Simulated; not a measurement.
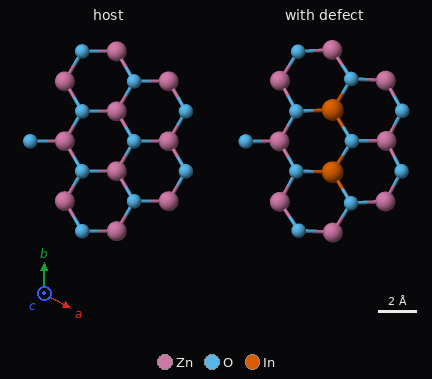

Left: perfect ZnO. Right: the same region with a pair of point defects, after relaxing the atoms in a supercell of 96 sites. A ball-and-stick model of the atoms within 5.4 Å of one point, in a slice 3.4 Å thick across the line of sight, seen along the c axis.

Theory: DFT, PBEsol, PAW, plane waves. Settings: plane-wave cutoff 420 eV; k-point mesh 1 × 1 × 1; mesh shifted by (0.25, 0.25, 0.25); no spin polarisation. Fermi-Dirac smearing of 0.01 eV. The axes drawn are those of the host's conventional cell.

> What kind of defect was made?

Two zinc atoms are replaced by indium, the two sites 3.2 Å apart.

The charge state of the cell is 0.

> How does the lattice respond?

One site: in the host the Zn atom has 4 O at 1.97 to 1.98 Å; the In atom ends with 4 O at 2.06 to 2.09 Å. The other site: in the host the Zn atom has 4 O at 1.97 to 1.98 Å; the In atom ends with 4 O at 2.06 to 2.09 Å. Of the host's atoms, an oxygen atom moves furthest from its site, by 0.15 Å. The In atom itself moves 0.07 Å from where it was put. The In atom itself moves 0.05 Å from where it was put.

Time and hardware: the PBEsol relaxation behind this (96 atoms in its input) took 4.8 s of wall time on one NVIDIA GB200 GPU, with 8 threads of Arm Neoverse V2. The machine was shared with other jobs. The program was a development build.
